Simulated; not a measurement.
## Run report: Gd$_{2}$SO$_{2}$, band-structure calculation (part 1 of 2)

Gd$_{2}$SO$_{2}$ (P-3m1, 5 atoms in the cell), computed with DFT HSE06, scalar-relativistic, plane waves, PAW, spin-polarised (unnamed code).

Figures and captions count atoms from 1; the log counts them from 0 in places.

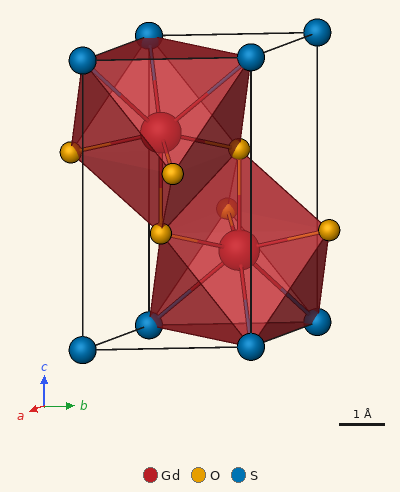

**Figure 1.** The structure as given in the input (polyhedral view of the cell of the calculation, seen slightly off an axis; polyhedra are completed across the faces of the cell).

Results in brief

```tsv
quantity	value
outcome	converged
space group (tolerance 0.01 Å)	P-3m1 (164)
electrons treated	54
free energy	−20718.0986 eV
Fermi energy	12.214 eV
gap on the k-point mesh	3.81 eV
gap on the band path	3.81 eV
net moment of the cell	14.00 μB
integrated absolute moment	14.17 μB
pressure	0.00 GPa
largest force (length of the vector)	0.119 eV/Å
hardware	4 threads of Arm Neoverse V1, 24 GiB of memory available, shared host
wall time	17 min (CPU time 64 min)
peak memory	2.7 GiB
```

Warnings of the run: no lower state was ruled out; the exchange loop's threshold is looser than advised for the stress; the SCF threshold is looser than advised for the printed stress.

Input
```yaml
crystal:
  lattice:
    - [3.85288862, 0.0, 0.0]
    - [-1.92644431, 3.3366994229, 0.0]
    - [0.0, 0.0, 6.6627556092]
  atoms:
    - { symbol: Gd, position: [0.3333333333, 0.6666666667, 0.2811036505], spin: 7.56 }
    - { symbol: Gd, position: [0.6666666667, 0.3333333333, 0.7188963495], spin: 7.56 }
    - { symbol: O, position: [0.3333333333, 0.6666666667, 0.6295361012] }
    - { symbol: O, position: [0.6666666667, 0.3333333333, 0.3704638988] }
    - { symbol: S, position: [0.0, 0.0, 0.0] }
basis:
  ecutwfc: 420
  ecutrho_ratio: 4
kpoints:
  mp_grid: { grid: [6, 6, 4] }
  band_path:
    path:
      - [[0.0, 0.0, 0.0], [0.5, 0.0, 0.0], [0.33333333, 0.33333333, 0.0], [0.0, 0.0, 0.0], [0.0, 0.0, 0.5], [0.5, 0.0, 0.5], [0.33333333, 0.33333333, 0.5], [0.0, 0.0, 0.5]]
      - [[0.5, 0.0, 0.5], [0.5, 0.0, 0.0]]
      - [[0.33333333, 0.33333333, 0.5], [0.33333333, 0.33333333, 0.0]]
    npoints: 4
hamiltonian:
  xc: hse06
scf:
  occupations: { method: gaussian, width: 0.05 }
  n_extra_bands: 22
output:
  forces: true
  stress: true
  eigenvalues: true
  populations: true
  hubbard: { sites: [{ species: Gd, l: f }] }
  dos: { projected: true, de: 0.02 }
  bader: false
  write_density: true
  write_potential: true
  elf: true
  volumetric_format: npy
magnetization:
  spin_polarized: true
checkpoint:
  read: start.run
  write: ck
  compress: false
  write_wavefunctions: false
  write_every: 100000
```

Launched with:
```bash
dft run input.yaml --threads 4 --pin off --max-ram 8192MiB --backend cpu --events-out ev --progress --plain --runs-dir out
```

Output
```
Warning: output.stress: scf.convergence.dr2_threshold = 1e-7 eV (the SCF's general default) is looser than the 5e-10 eV advised for a printed stress (1e-10 eV for each atom of the cell: 5). What an SCF threshold leaves in a stress goes as its square root, and in the free energy as the threshold itself, and one threshold admits the most on a small cell: of the crystals measured, under no hybrid functional and no lock of the moments, on runs that ended without the residual-converged pass, on stresses that held no estimate of that error, the worst erred by over 100 MPa in a component at 1e-7 eV an atom and by under 5 at 1e-10. Set scf.convergence.dr2_threshold to 5e-10 eV or tighter. The threshold is an SCF's pass mark: one that does not reach it within its budget of iterations ends unconverged, or closes short of it on a stop that the run arms, and scf.convergence.dr2_threshold's page says what that costs each kind of run
Warning: output.stress: scf.exx.energy_threshold = 1e-6 eV is looser than the 5e-8 eV advised for a stress under a hybrid functional (1e-8 eV for each atom of the cell: 5). Every SCF of the exchange loop can meet its threshold on dr2 while the loop round them stops early: no threshold on dr2 bounds what that leaves in the stress. Set scf.exx.energy_threshold to 5e-8 eV or tighter. The threshold is the loop's pass mark: a loop that does not reach it within its budget of cycles ends unconverged, and scf.exx.energy_threshold's page has the law
Gd: projections on atomic orbitals take those of the free atom [Kr 4d10] 4f7 5s2 5p6 5d1 6s2, of charge +0.00 (hamiltonian.pseudopotentials.projection_atoms); the dataset's partial waves leave at most 2.5e-4 of an orbital's norm unspanned inside its sphere
scf.n_extra_bands = 22 over 27 filled bands (N_el = 54.0): the run solves 49 bands
Engine: dft, aarch64-unknown-linux-gnu
Pseudopotentials: kind: paw
Pseudopotential: Gd, paw, valence charge 18, recommended cutoff 420 eV (normal), Gd.paw
Pseudopotential: O, paw, valence charge 6, recommended cutoff 420 eV (normal), O.paw
Pseudopotential: S, paw, valence charge 6, recommended cutoff 420 eV (normal), S.paw
Functional definition: HSE06
  parameter a = 0.25
  parameter omega = 0.11/bohr
  exchange = pbe_x - a*pbe_x_sr(omega) + a*exact_x_sr(omega)
  correlation = pbe_c
Crystal: 5 atoms, lattice volume = 85.656 Å³
Basis set: ecut = 420 eV, 1655 PW (Γ), exchange–correlation on 54×54×90 points (8 copies of the dense FFT grid, shifted against one another)
Bands: 49, of which v1, the nominal top of the filled ones, is band 27 counted from 1 (26 counted from 0)
Symmetry: 12 space group operations
Space group: P-3m1 (ITA 164), of the structure as read, at distance tolerance 4.4e-5 Å
Magnetic group: BNS 164.85 (UNI 1315), of the structure as read, at distance tolerance 4.4e-5 Å
k-points: 24 of 144
Non-local potential: Gd, projectors of the file, l = 0: 3, l = 1: 2, l = 2: 2, l = 3: 3
Non-local potential: O, projectors of the file, l = 0: 2, l = 1: 2, l = 2: 1
Non-local potential: S, projectors of the file, l = 0: 2, l = 1: 2, l = 2: 2
PAW form: soft (Blöchl's): semilocal exchange-correlation on the pseudo side does not see the compensation charge
PAW frozen core: Gd, regenerated for the run's functional, and the local potential with it (the file was generated under x = pbe(κ = 0.804, μ = 0.2195149727645171), c = pbe(β = 0.06672455060314922))
PAW frozen core: O, regenerated for the run's functional, and the local potential with it (the file was generated under x = pbe(κ = 0.804, μ = 0.2195149727645171), c = pbe(β = 0.06672455060314922))
PAW frozen core: S, regenerated for the run's functional, and the local potential with it (the file was generated under x = pbe(κ = 0.804, μ = 0.2195149727645171), c = pbe(β = 0.06672455060314922))
PAW one-centre angular grid: Gd, 590 points (default); XC on 96 Gauss nodes
PAW one-centre angular grid: O, 110 points (default); XC on 96 Gauss nodes
PAW one-centre angular grid: S, 110 points (default); XC on 64 Gauss nodes
Initial density: read from a saved state, or passed on in memory by an earlier SCF of this step, an earlier step, the calling program or the single point that the run made first
Stability of the state it starts from, as read at its close in the collinear treatment: not read, because the functional holds exact exchange (a hybrid, or Hartree-Fock), whose exchange loop this test does not read (fock_operator); its run was given moments
Starting moments: Σ|m| = 15.12 μB on 2 of 5 sites; this step starts from the density that it was given
Initial wavefunctions: pseudopotential atomic-orbital guess
Functional: x = pbe(κ = 0.804, μ = 0.2195149727645171) + 0.25 (exact − pbe) at short range (hse, ω = 0.20786987370883472 Å⁻¹), c = pbe(β = 0.06672455060314922); HSE06 as pw.x's `hse` composes it (authors' and Libxc's form: `xc: wpbeh`)
Exchange kernel: α = 0.2500, screened, ω = 0.2079 Å⁻¹, Wigner–Seitz truncation, v(0) = 1046.6625 eV·Å³, q-mesh 6×6×4, nearest image of the exchange supercell L = 23.12 Å, pair-density grid 18×18×32, without the augmentation charges, whose exchange is taken in its separable form by FFT convolution over the k-point mesh (sized by the pseudopotential files, 24×24×45 at the most), smooth part of the exact exchange by density-matrix convolution
Frozen-core exchange: fock
iter 1 solved again at ethr=2.40e-5 eV; its pass at ethr=1.00e-1 eV (dr2=1.30e-2 eV) is discarded
SCF iter   1: F=—  HF=-20718.029347 eV  |F-HF|=—  |Δ(HF+E_count)|=         —  Δρ=2.13e-3 (↑1.77e-3 ↓2.13e-3)  dr2=2.02e-2  dr2_m=7.64e-4  M=14.000 μB ∫|m|=14.140 μB  β_m=0.30  ethr=2.40e-5  ⟨swp⟩=5.4  Hψ=13661  notcnv=0
preconditioner: auto → none  [insulator: Δε(μ)=3.722 eV  Ē_g=17.741 eV  σ=0.050 eV  W_gap=1.00  n_scr=22 (ndim 8)  ℏωp=28.4 eV  f_vac=0.030  D(μ)=0.00/eV (n_scr^D=0)]
SCF iter   2: F=—  HF=-20718.102468 eV  |F-HF|=—  |Δ(HF+E_count)|=   7.31e-2  Δρ=1.36e-3 (↑1.36e-3 ↓1.35e-3)  dr2=6.86e-3  dr2_m=4.88e-5  M=14.000 μB ∫|m|=14.163 μB  β_m=0.29  ethr=2.00e-5  ⟨swp⟩=3.9  Hψ=5736  notcnv=0
SCF iter   3: F=—  HF=-20718.103726 eV  |F-HF|=—  |Δ(HF+E_count)|=   1.26e-3  Δρ=8.80e-4 (↑7.93e-4 ↓8.80e-4)  dr2=2.22e-3  dr2_m=5.32e-5  M=14.000 μB ∫|m|=14.167 μB  β_m=0.39  ethr=1.12e-5  ⟨swp⟩=2.4  Hψ=3742  notcnv=0  defer=3
iter 4 solved again at ethr=1.55e-7 eV; its pass at ethr=4.06e-6 eV (dr2=8.39e-5 eV) is discarded
SCF iter   4: F=—  HF=-20718.103056 eV  |F-HF|=—  |Δ(HF+E_count)|=   6.70e-4  Δρ=3.41e-4 (↑3.41e-4 ↓1.76e-4)  dr2=9.02e-5  dr2_m=2.36e-5  M=14.000 μB ∫|m|=14.170 μB  β_m=0.52  ethr=1.55e-7  ⟨swp⟩=3.2  Hψ=8678  notcnv=0  defer=1
SCF iter   5: F=—  HF=-20718.103055 eV  |F-HF|=—  |Δ(HF+E_count)|=   8.57e-7  Δρ=2.31e-4 (↑1.15e-4 ↓2.31e-4)  dr2=1.10e-4  dr2_m=5.82e-6  M=14.000 μB ∫|m|=14.171 μB  β_m=0.51  ethr=1.55e-7  ⟨swp⟩=3.5  Hψ=5063  notcnv=0
SCF iter   6: F=-20718.103013 eV  HF=-20718.103023 eV  |F-HF|=9.91e-6  |Δ(HF+E_count)|=   3.23e-5  Δρ=9.82e-5 (↑4.12e-5 ↓9.82e-5)  dr2=1.20e-5  dr2_m=2.43e-6  M=14.000 μB ∫|m|=14.172 μB  ethr=1.55e-7  ⟨swp⟩=2.8  Hψ=3769  notcnv=0  defer=2
SCF 1 stopped early in 6 iterations: F = -20718.103013 eV  dr2 = 1.20e-5
  Residual-converged pass: ⟨swp⟩=4.3  Hψ=6093  notcnv=0  max |occ|·‖R‖ = 6.6e-6 eV (tolerance 6.7e-6 eV)  dr2=1.09e-5  dr2_m=2.39e-6  dr2_onsite=3.60e-6  max |Δocc| = 0.0e0
  greatest PAW one-centre occupation: 1.002 electrons in one spin orbital (limit 2), on the Gd atom at site 1 (counted from 0), in its partial waves of l = 0
hybrid outer 1: dexx = +8.233e-2 eV, tail = 8.25e-4 eV
Initial density: handed on by an earlier stage of this run
Initial wavefunctions: those handed on with the density
Exchange kernel: α = 0.2500, screened, ω = 0.2079 Å⁻¹, Wigner–Seitz truncation, v(0) = 1046.6625 eV·Å³, q-mesh 6×6×4, nearest image of the exchange supercell L = 23.12 Å, pair-density grid 18×18×32, without the augmentation charges, whose exchange is taken in its separable form by FFT convolution over the k-point mesh (sized by the pseudopotential files, 24×24×45 at the most), smooth part of the exact exchange by density-matrix convolution
Frozen-core exchange: fock
SCF iter   1: F=—  HF=-20718.098615 eV  |F-HF|=—  |Δ(HF+E_count)|=         —  Δρ=1.00e-4 (↑5.03e-5 ↓1.00e-4)  dr2=1.90e-5  dr2_m=1.54e-6  M=14.000 μB ∫|m|=14.169 μB  β_m=0.30  ethr=7.64e-6  ⟨swp⟩=3.6  Hψ=4810  notcnv=0
preconditioner: auto → none  [insulator: Δε(μ)=3.805 eV  Ē_g=17.811 eV  σ=0.050 eV  W_gap=1.00  n_scr=22 (ndim 8)  ℏωp=28.4 eV  f_vac=0.030  D(μ)=0.00/eV (n_scr^D=0)]
SCF iter   2: F=—  HF=-20718.098636 eV  |F-HF|=—  |Δ(HF+E_count)|=   2.10e-5  Δρ=7.51e-5 (↑5.60e-5 ↓7.51e-5)  dr2=6.30e-6  dr2_m=1.58e-6  M=14.000 μB ∫|m|=14.168 μB  β_m=0.37  ethr=3.06e-8  ⟨swp⟩=4.1  Hψ=6000  notcnv=0
SCF iter   3: F=—  HF=-20718.098637 eV  |F-HF|=—  |Δ(HF+E_count)|=   4.82e-7  Δρ=5.00e-5 (↑5.00e-5 ↓3.57e-5)  dr2=1.71e-6  dr2_m=6.74e-7  M=14.000 μB ∫|m|=14.168 μB  β_m=0.48  ethr=1.16e-8  ⟨swp⟩=3.4  Hψ=4093  notcnv=0  defer=10
SCF iter   4: F=—  HF=-20718.098637 eV  |F-HF|=—  |Δ(HF+E_count)|=   1.63e-7  Δρ=2.72e-5 (↑1.62e-5 ↓2.72e-5)  dr2=6.94e-7  dr2_m=2.20e-7  M=14.000 μB ∫|m|=14.168 μB  β_m=0.50  ethr=3.07e-9  ⟨swp⟩=3.8  Hψ=4576  notcnv=0  defer=10
SCF iter   5: F=—  HF=-20718.098637 eV  |F-HF|=—  |Δ(HF+E_count)|=   5.40e-9  Δρ=9.87e-6 (↑3.45e-6 ↓9.87e-6)  dr2=7.07e-8  dr2_m=2.69e-8  M=14.000 μB ∫|m|=14.168 μB  β_m=0.50  ethr=1.26e-9  ⟨swp⟩=3.3  Hψ=4076  notcnv=0  defer=19
SCF iter   6: F=—  HF=-20718.098637 eV  |F-HF|=—  |Δ(HF+E_count)|=   5.38e-9  Δρ=3.14e-6 (↑2.77e-6 ↓3.14e-6)  dr2=3.25e-9  dr2_m=5.51e-9  M=14.000 μB ∫|m|=14.168 μB  β_m=0.66  ethr=1.27e-10  ⟨swp⟩=4.2  Hψ=5936  notcnv=0  defer=10
SCF iter   7: F=—  HF=-20718.098637 eV  |F-HF|=—  |Δ(HF+E_count)|=   2.30e-9  Δρ=1.05e-6 (↑9.94e-7 ↓1.05e-6)  dr2=7.66e-10  dr2_m=7.35e-10  M=14.000 μB ∫|m|=14.168 μB  β_m=0.71  ethr=5.86e-12  ⟨swp⟩=4.4  Hψ=5784  notcnv=0  defer=9
SCF iter   8: F=-20718.098637 eV  HF=-20718.098637 eV  |F-HF|=1.09e-11  |Δ(HF+E_count)|=  8.73e-11  Δρ=3.78e-7 (↑3.78e-7 ↓2.41e-7)  dr2=3.78e-11  dr2_m=6.18e-11  M=14.000 μB ∫|m|=14.168 μB  ethr=1.35e-12  ⟨swp⟩=3.6  Hψ=4362  notcnv=0  defer=15
SCF 2 converged in 8 iterations: F = -20718.098637 eV  dr2 = 3.78e-11
  Residual-converged pass: ⟨swp⟩=3.4  Hψ=4975  notcnv=0  max |occ|·‖R‖ = 2.7e-7 eV (tolerance 2.7e-7 eV)  dr2=3.81e-11  dr2_m=6.21e-11  dr2_onsite=3.58e-11  max |Δocc| = 0.0e0
hybrid outer 2: dexx = +1.504e-5 eV, tail = 4.07e-7 eV, Δε = 9.20e-3 eV (about 3.06e-4 eV left of the loop's levels), ΔF = 1.45e-2 eV/Å (tail 3.22e-3)
Exchange kernel: α = 0.2500, screened, ω = 0.2079 Å⁻¹, Wigner–Seitz truncation, v(0) = 1046.6625 eV·Å³, q-mesh 6×6×4, nearest image of the exchange supercell L = 23.12 Å, pair-density grid 18×18×32, without the augmentation charges, whose exchange is taken in its separable form by FFT convolution over the k-point mesh (sized by the pseudopotential files, 24×24×45 at the most), smooth part of the exact exchange by density-matrix convolution
Frozen-core exchange: fock
SCF iter   1: F=—  HF=-20718.098635 eV  |F-HF|=—  |Δ(HF+E_count)|=         —  Δρ=2.92e-6 (↑2.92e-6 ↓1.76e-6)  dr2=1.13e-8  dr2_m=2.61e-9  M=14.000 μB ∫|m|=14.168 μB  β_m=0.30  ethr=3.77e-9  ⟨swp⟩=5.5  Hψ=4914  notcnv=0
preconditioner: auto → none  [insulator: Δε(μ)=3.806 eV  Ē_g=17.812 eV  σ=0.050 eV  W_gap=1.00  n_scr=22 (ndim 8)  ℏωp=28.4 eV  f_vac=0.030  D(μ)=0.00/eV (n_scr^D=0)]
SCF iter   2: F=—  HF=-20718.098635 eV  |F-HF|=—  |Δ(HF+E_count)|=   9.66e-9  Δρ=2.35e-6 (↑2.35e-6 ↓1.27e-6)  dr2=2.11e-9  dr2_m=2.22e-9  M=14.000 μB ∫|m|=14.168 μB  β_m=0.44  ethr=1.89e-11  ⟨swp⟩=4.5  Hψ=5525  notcnv=0  defer=6
SCF iter   3: F=—  HF=-20718.098635 eV  |F-HF|=—  |Δ(HF+E_count)|=  3.57e-10  Δρ=8.21e-7 (↑7.81e-7 ↓8.21e-7)  dr2=6.84e-10  dr2_m=2.61e-10  M=14.000 μB ∫|m|=14.168 μB  β_m=0.53  ethr=3.81e-12  ⟨swp⟩=4.2  Hψ=5176  notcnv=0  defer=4
SCF iter   4: F=—  HF=-20718.098635 eV  |F-HF|=—  |Δ(HF+E_count)|=  3.64e-12  Δρ=5.06e-7 (↑5.06e-7 ↓3.88e-7)  dr2=3.31e-10  dr2_m=8.85e-11  M=14.000 μB ∫|m|=14.168 μB  β_m=0.52  ethr=1.21e-12  ⟨swp⟩=3.8  Hψ=4340  notcnv=0  defer=9
SCF iter   5: F=-20718.098635 eV  HF=-20718.098635 eV  |F-HF|=3.64e-12  |Δ(HF+E_count)|=  8.00e-11  Δρ=1.71e-7 (↑1.71e-7 ↓8.63e-8)  dr2=1.02e-11  dr2_m=1.13e-11  M=14.000 μB ∫|m|=14.168 μB  ethr=1.00e-12  ⟨swp⟩=2.2  Hψ=3660  notcnv=0
SCF 3 converged in 5 iterations: F = -20718.098635 eV  dr2 = 1.02e-11
  Residual-converged pass: ⟨swp⟩=3.1  Hψ=4877  notcnv=0  max |occ|·‖R‖ = 2.6e-7 eV (tolerance 2.7e-7 eV)  dr2=1.16e-11  dr2_m=1.26e-11  dr2_onsite=2.03e-11  max |Δocc| = 0.0e0
```

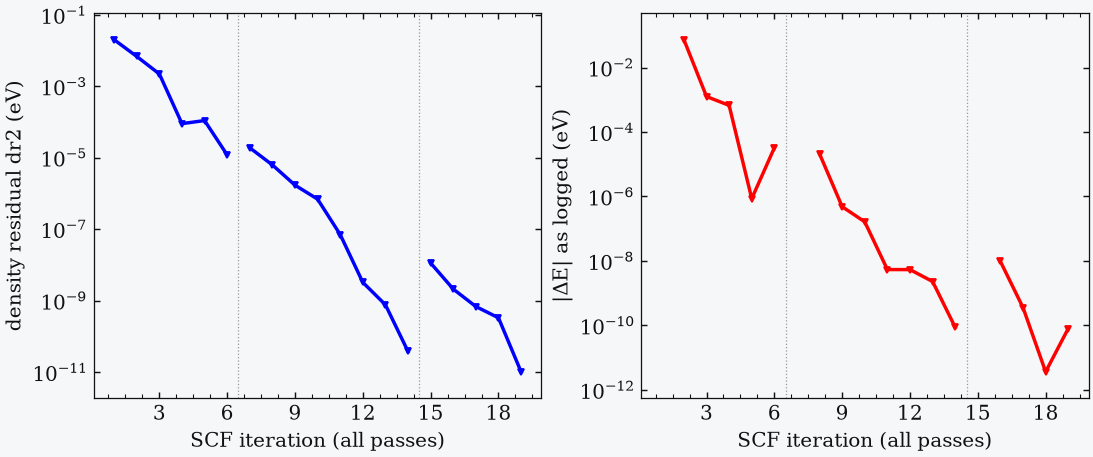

**Figure 2.** Convergence of the self-consistent field: density residual dr2 and size of the energy change against the SCF iteration. Each stretch between dotted lines is one SCF of the hybrid functional between two exact rebuilds of the exchange operator by the outer loop. Early passes are stopped at a loose threshold. The passes take 6, 8 and 5 iterations.
